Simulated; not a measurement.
# Single-point calculation, with input and output: Si$_{23}$O$_{48}$H (charge −1) (part 2 of 2)

Continued. System: Si$_{23}$O$_{48}$H (defect cell, 72 atoms in the cell, total charge −1). Method: DFT, HSE06, PAW, plane waves; cutoff 420 eV, 1×1×1 k-mesh, Fermi–Dirac smearing of 0.01 eV.

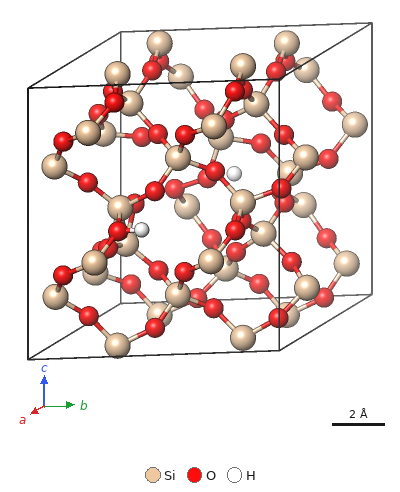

Figure 1. The input geometry (ball-and-stick view of the cell of the calculation, seen slightly off an axis).

```
hybrid outer 3: dexx = +1.502e-9 eV, tail = 3.03e-9 eV, Δε = 8.66e-5 eV (about 2.78e-5 eV left of the loop's levels), ΔF = 3.77e-4 eV/Å (tail 2.05e-4)
NSCF: frozen V_eff on 1 k-points
hybrid SCF converged: 3 outer / 13 inner (+5 warm-up), last move |dexx| = 1.50e-9 eV, tail = 3.03e-9 eV
Stability not checked: this state was not tested for a lower state beside it, because the functional holds exact exchange (a hybrid, or Hartree-Fock), whose exchange loop this test does not read (fock_operator; see scf.lower_state_search)
Free energy (F): -41946.977907 eV
Harris-Foulkes:  -41946.977907 eV  (|F-HF|=8.59e-10)
Internal energy: -41946.977907 eV  (E = F + TS)
E sigma→0 (E₀):  -41946.977907 eV
Fermi energy:    5.578386 eV
--- Per-component energies (eV) ---
  E_band       = -2429.598239
  E_kinetic    = 9662.036135
  E_local      = -24310.871996  (includes V_loc(G=0)·N_el)
  E_nonlocal   = 2790.772799
  E_hartree    = 8822.088376
  E_xc         = -3907.462224
  E_vxc        = -4515.446484  (∫ρ·V_xc dr)
  E_exx        = -1098.430471  (= α·E_x^exact, valence–valence)
  E_paw        = -19294.035048  (= ΣΔE_a)
  E_vpaw       = -1503.525207  (= ΣTr[D̂ρ^β])
  E_aug_tail   = 0.121392  (compensation charges beyond the density's cutoff)
  E_ewald      = -14608.557575
  E_core_change = -2.639350  (= ΣΔE_core)
  E_smearing   = -0.000000  (= −TS)
  E_closure    = 0.000054  (closes the sum)
  E_deformation_potential = -11.439193  (in the stress; not in F)
  Σ components = -41946.977907   (vs F -41946.977907, Δ=0.00e0)
--- Forces (eV/Å), atoms counted from 1 ---
  atom   1  Si    -0.02239505     0.00011845     0.03566328
  atom   2  Si    -0.10821319     0.12728750    -0.04516433
  atom   3  Si     0.00142269     0.02880609     0.01044580
  atom   4  Si    -0.19354377     0.12089948     0.08125385
  atom   5  Si    -0.03910377    -0.06847170    -0.08468423
  atom   6  Si     0.01594668    -0.01472802     0.02355077
  atom   7  Si    -0.01171680     0.04454667    -0.01540749
  atom   8  Si     0.01675666    -0.02051029     0.02934538
  atom   9  Si    -0.00005354     0.03667969    -0.04585440
  atom  10  Si    -0.03448910     0.03078040    -0.00990792
  atom  11  Si     0.02340809    -0.00946268     0.01231099
  atom  12  Si     0.06046386    -0.04713888    -0.00430164
  atom  13  Si     0.00121386    -0.05004346     0.06646656
  atom  14  Si     0.04469052     0.01553243     0.02433390
  atom  15  Si     0.01361187    -0.01431242    -0.02754907
  atom  16  Si    -0.01331282     0.04708582     0.04526989
  atom  17  Si    -0.00494662     0.03029767    -0.01451712
  atom  18  Si    -0.00157350    -0.02967603    -0.03885982
  atom  19  Si    -0.00969103    -0.01225800     0.05419647
  atom  20  Si     0.02544150     0.01396072    -0.00214083
  atom  21  Si    -0.08338888    -0.06862719     0.09617674
  atom  22  Si     0.03916070    -0.00106949     0.00950704
  atom  23  Si     0.01031799     0.02069888    -0.02856997
  atom  24  O      0.21765416     0.00233567    -0.11580683
  atom  25  O      0.38542119    -0.55029092     0.10437167
  atom  26  O      0.20876084     0.01759708    -0.08153362
  atom  27  O      0.10079607    -0.00426085    -0.19734712
  atom  28  O      0.12697663     0.01048490    -0.06497690
  atom  29  O      0.11777412     0.04781148    -0.05066245
  atom  30  O      0.23536604     0.02114083    -0.08666216
  atom  31  O      0.20051200     0.00557868    -0.14000392
  atom  32  O     -0.02217472     0.19276593    -0.12180179
  atom  33  O     -0.21745858     0.34040148    -0.06936007
  atom  34  O     -0.18885284     0.11931381    -0.03870100
  atom  35  O     -0.21612589     0.13709664    -0.07719070
  atom  36  O     -0.13627529     0.20426900    -0.06421363
  atom  37  O     -0.03581096     0.14830727    -0.15098859
  atom  38  O     -0.08970441     0.16284138    -0.12281342
  atom  39  O     -0.10891111     0.21520258    -0.14107601
  atom  40  O      0.43320279    -0.06031862    -0.46326059
  atom  41  O     -0.09627482    -0.19686049    -0.06185106
  atom  42  O     -0.00330127    -0.17090777    -0.05143414
  atom  43  O     -0.06176097    -0.12867231    -0.03501514
  atom  44  O      0.21854835     0.58094942    -0.09282562
  atom  45  O     -0.08501242    -0.27124422    -0.03675636
  atom  46  O     -0.06914265    -0.21306209    -0.06791572
  atom  47  O     -0.11974922    -0.17426809    -0.10872447
  atom  48  O     -0.33812637     0.58586372    -0.03716794
  atom  49  O     -0.02835430     0.21528073     0.05390503
  atom  50  O     -0.12188791     0.32651697     0.00721686
  atom  51  O     -0.05230905     0.23741744     0.09496610
  atom  52  O     -0.55091466     0.19125124     0.37743386
  atom  53  O     -0.02444895     0.20169011     0.06759539
  atom  54  O     -0.05267704     0.22327738     0.06238971
  atom  55  O     -0.06086294     0.11677990     0.05410800
  atom  56  O      0.22314534    -0.10302724     0.12944031
  atom  57  O      0.21370871     0.00239751     0.05444788
  atom  58  O      0.11930171     0.00575083     0.10126954
  atom  59  O      0.12606295    -0.04861147     0.18869643
  atom  60  O      0.31554151    -0.01686332     0.10074749
  atom  61  O      0.20310280    -0.00429009     0.11002356
  atom  62  O      0.20105136    -0.08609384     0.04968976
  atom  63  O      0.20103179     0.01000405     0.10339163
  atom  64  O     -0.12914272    -0.11589950     0.09016308
  atom  65  O      0.05318273    -0.51080961     0.09827339
  atom  66  O     -0.12773214    -0.18909267     0.12383672
  atom  67  O     -0.00542777    -0.19719229     0.08751755
  atom  68  O     -0.12486297    -0.18059850     0.12673961
  atom  69  O     -0.26995588    -0.17609199     0.08877882
  atom  70  O     -0.13788152    -0.11566185     0.04285050
  atom  71  O     -0.19324250    -0.20910807     0.10766530
  atom  72  H      0.03735850    -0.77958296    -0.11903469
  max |Σ_I F_I| component: 1.24e-4 eV/Å
--- Charged-cell corrections in eV (Makov–Payne, q = -1.000 e, ε = 4.500) ---
  F (periodic)     = -41946.977907  (uncorrected; the corrections below are reported, never added to it)
  E_corr1          = +0.465349  (monopole, q²α_M/2εL)
  F Makov-Payne    = -41946.512558  (F + E_corr1; no measured alignment; for a localised charge, not one spread in a band: unchecked)
--- Band table (eV) ---
  k-point 0: bands = ["-21.1775", "-20.1584", "-19.9434", "-19.8366", "-19.7665", "-19.6673", "-19.6029", "-19.4881", "-19.4293", "-19.3229", ... 53 levels left out ..., "-6.1040", "-5.9258", "-5.8401", "-5.7297", "-5.6129", "-5.4478", "-5.3749", "-5.2060", "-5.1399", "-5.0272", "-4.9464", "-4.8914", "-4.8686", "-4.8135", "-4.7509", "-4.7288", "-4.6848", "-4.6121", "-4.5588", "-4.5027", "-4.4590", "-4.3842", "-4.2838", "-4.2600", "-4.2213", "-4.1854", "-4.0460", "-3.9162", "-3.8103",
      "-3.5194", "-3.3771", "-3.2638", "-3.1978", "-2.9096", "-2.7758", "-2.6495", "-2.5976", "-2.5331", "-2.4557", "-2.4078", "-2.3766", "-2.3494", "-2.2944", "-2.2823", "-2.2009", "-2.1602", "-2.1099", "-2.0678", "-2.0273", "-2.0167", "-1.9553", "-1.9301", "-1.8678", "-1.8320", "-1.7877", "-1.7307", "-1.6967", "-1.6708", "-1.5926", "-1.5694", "-1.5299", "-1.5166", "-1.4592", "-1.4330", "-1.3625", "-1.3502", "-1.2790", "-1.2351", "-1.2025",
      "-1.1706", "-1.1487", "-1.1268", "-1.1075", "-1.0394", "-1.0081", "-0.9886", "-0.8947", "-0.8632", "-0.8529", "-0.7961", "-0.7697", "-0.7281", "-0.6932", "-0.6776", "-0.6353", "-0.5890", "-0.5294", "-0.5152", "-0.4456", "-0.4223", "-0.4043", "-0.3353", "-0.3295", "-0.3025", "-0.2641", "-0.2162", "-0.1808", "-0.1200", "-0.0929", "-0.0707", "-0.0502", "0.0071", "0.0195", "0.0660", "0.1212", "0.1459", "0.1836", "0.2169", "0.2905",
      "0.3238", "0.3568", "0.3926", "0.4220", "0.4913", "0.5318", "0.5960", "0.6171", "0.6721", "0.7541", "0.8250", "0.9065", "1.0044", "1.0694", "1.2340", "1.3493", "1.6590", "3.3517", "3.4172", "7.7396", "9.2337", "9.7076", "9.8738", "10.0843", "10.5494", "10.7588", "10.9217", "11.0897", "11.3085", "11.3960", "11.4347", "11.5133", "11.6220", "11.7016", "11.7665", "11.8735", "11.8907", "11.9230", "11.9565", "12.0308",
      "12.0625", "12.1079", "12.1641", "12.2333", "12.2644", "12.3203", "12.3657", "12.4151", "12.4986", "12.5505", "12.5812", "12.6572", "12.6997", "12.7292", "12.8108", "12.8660", "12.8945", "12.9716", "13.0620", "13.0885", "13.1214", "13.1711", "13.2267", "13.2914", "13.3063", "13.3631", "13.3999", "13.5007", "13.5634", "13.6026", "13.6467", "13.6719", "13.7894", "13.8642", "13.8997", "13.9547", "13.9754", "14.0880", "14.1674", "14.2831",
      "14.3234", "14.3661", "14.4521", "14.4772", "14.5117", "14.6107", "14.6603", "14.7465", "14.7809", "14.8192", "14.8702"]
--- Löwdin populations: 72 sites ---
  site symbol       q [e]
     0     Si      2.1470
     1     Si      2.2663
     2     Si      2.1450
     3     Si      2.1595
     4     Si      2.1527
     5     Si      2.1494
     6     Si      2.1555
     7     Si      2.1559
     8     Si      2.1512
     9     Si      2.1366
    10     Si      2.1549
    11     Si      2.1615
    12     Si      2.1822
    13     Si      2.1613
    14     Si      2.1524
    15     Si      2.1502
    16     Si      2.1485
    17     Si      2.1454
    18     Si      2.1748
    19     Si      2.1563
    20     Si      2.2218
    21     Si      2.1537
    22     Si      2.1523
    23      O      6.8212
    24      O      6.9206
    25      O      6.8283
    26      O      6.8235
    27      O      6.8246
    28      O      6.8154
    29      O      6.8199
    30      O      6.8206
    31      O      6.8130
    32      O      6.8285
    33      O      6.8199
    34      O      6.8014
    35      O      6.8006
    36      O      6.8212
    37      O      6.8275
    38      O      6.8251
    39      O      6.8013
    40      O      6.8237
    41      O      6.8231
    42      O      6.8245
    43      O      6.6895
    44      O      6.8214
    45      O      6.8168
    46      O      6.8265
    47      O      6.3574
    48      O      6.8087
    49      O      6.8280
    50      O      6.8217
    51      O      6.8222
    52      O      6.8250
    53      O      6.8246
    54      O      6.8221
    55      O      6.8241
    56      O      6.8099
    57      O      6.8233
    58      O      6.8345
    59      O      6.8133
    60      O      6.8079
    61      O      6.8232
    62      O      6.8225
    63      O      6.8236
    64      O      6.4245
    65      O      6.8203
    66      O      6.8179
    67      O      6.8221
    68      O      6.8321
    69      O      6.8195
    70      O      6.8152
    71      H      0.5730
  spilling = 0.013640 (of n_electrons = 382.000000)
```

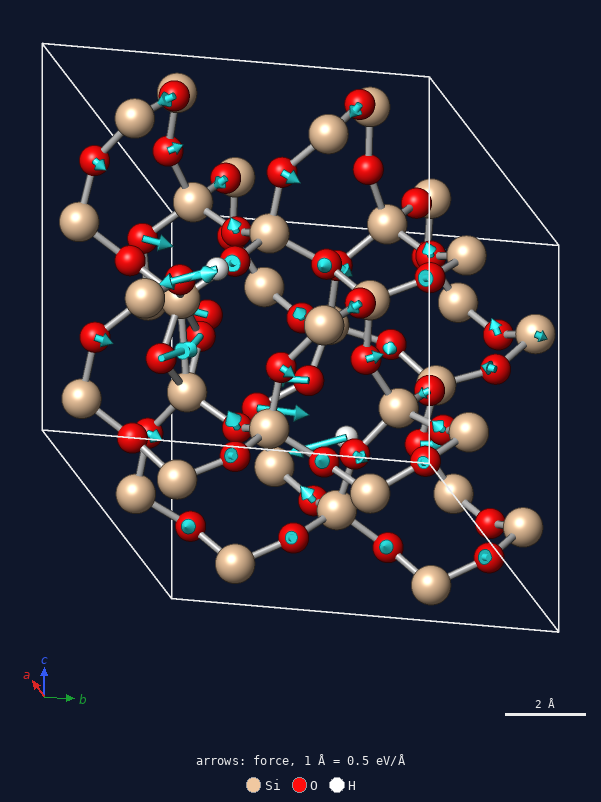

Figure 2. Forces on the atoms as teal arrows (ball-and-stick view of the cell of the calculation, seen at an oblique angle); the smallest are left out. The largest act on H72 (0.79 eV/Å); O52 (0.69 eV/Å); O25, O48 (0.68 eV/Å); O40 (0.64 eV/Å), among others. Atoms are counted from 1 in the order of the input and aren't labelled in the picture. 

Results in brief:

- outcome: converged
- electrons treated: 382
- free energy: −41946.9779 eV
- Fermi energy: 5.578 eV
- largest force (length of the vector): 0.790 eV/Å
- hardware: 1 × NVIDIA GB300, 8 threads of Arm Neoverse-V2, shared host
- wall time: 26 s (CPU time 56 s)
- peak memory: 3.3 GiB

Notes:

The k-point mesh may be coarse for a cell of this size, so the results may not be converged.
